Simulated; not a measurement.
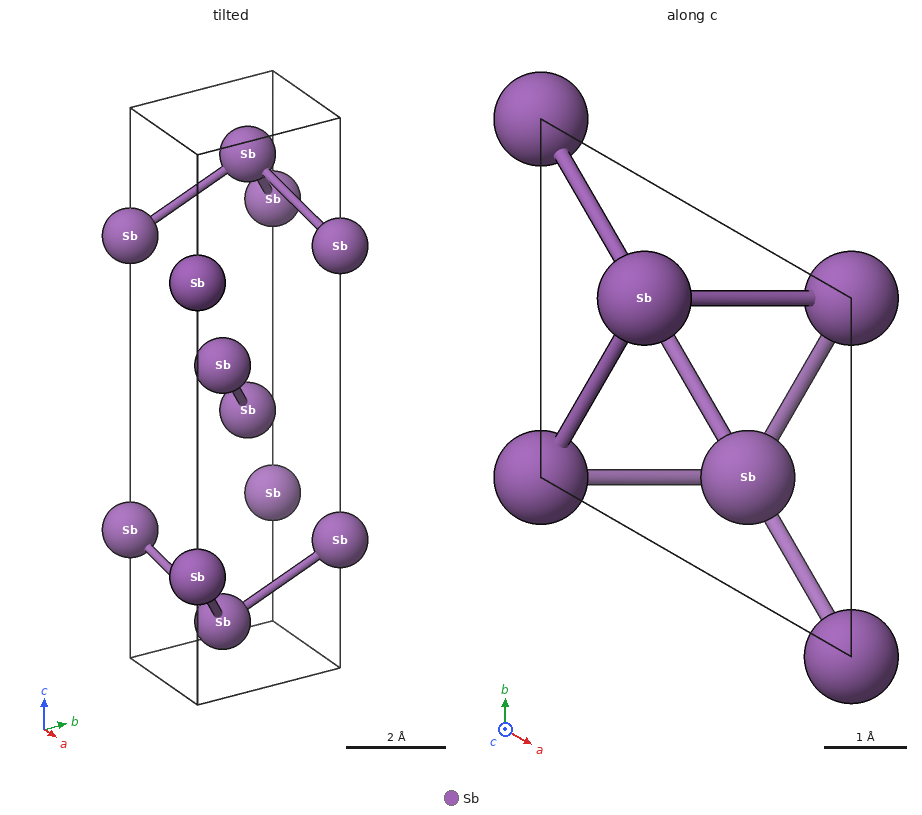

Ball-and-stick drawing of the structure, looking slightly off an axis and along the c axis. Thin lines show the conventional unit cell, with boundary atoms drawn in all their periodic places. Cell: a = 4.37 Å, b = 4.37 Å, c = 11.54 Å, α = 90.00°, β = 90.00°, γ = 120.00°.

The structure comes from a structure type filled with this element by a generator (whether the element takes this form wasn't checked). Earlier steps of the study may have refined or changed the cell and positions. It was the input of a calculation with the program.

**In words:**

The element is antimony. The atoms follow space group R-3m (No. 166); the Bravais lattice is rhombohedral (trigonal R). Prototype: α-arsenic (A7) type. The cell holds six atoms. Each Sb has three Sb in a trigonal pyramidal arrangement at about 3.0 Å. The contacts within bonding distance build Sb layers parallel to (001).

The calculation used an electronic-structure code, DFT LDA, scalar-relativistic, plane waves, PAW, with a basis cut at 420 eV, k-points about 0.10 Å⁻¹ apart, Gaussian smearing of 0.1 eV, no spin polarisation.

**Is the electronic structure metallic or gapped?**

No gap: in this calculation bands cross the Fermi level.

**Is this an equilibrium geometry for the method given?**

No. The largest force is 0.14 eV/Å, on Sb. The pressure is -3.5 GPa, so the cell would contract.

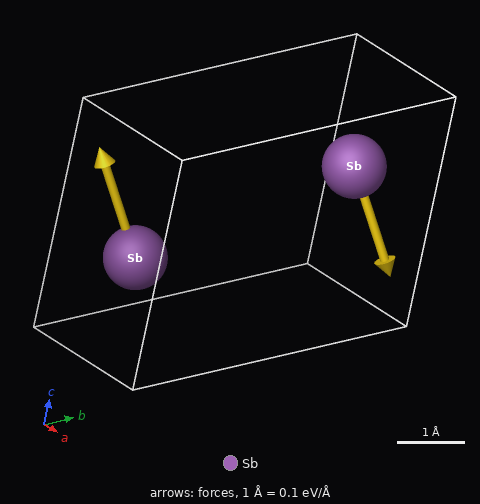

The forces as arrows. The run's cell of 2 atoms is drawn in a reduced setting, so axes and origin can differ from the first picture.

Run time: the LDA single point behind this (2 atoms in its input) needed 2 min of wall time on one thread of Arm Neoverse V1, with a peak memory of 1.1 GiB. The command was `dft run input.yaml --threads 1 --pin off --max-ram 2560MiB --backend cpu --events-out ev --progress --plain --runs-dir out`. The host was shared, and the program was a development build.
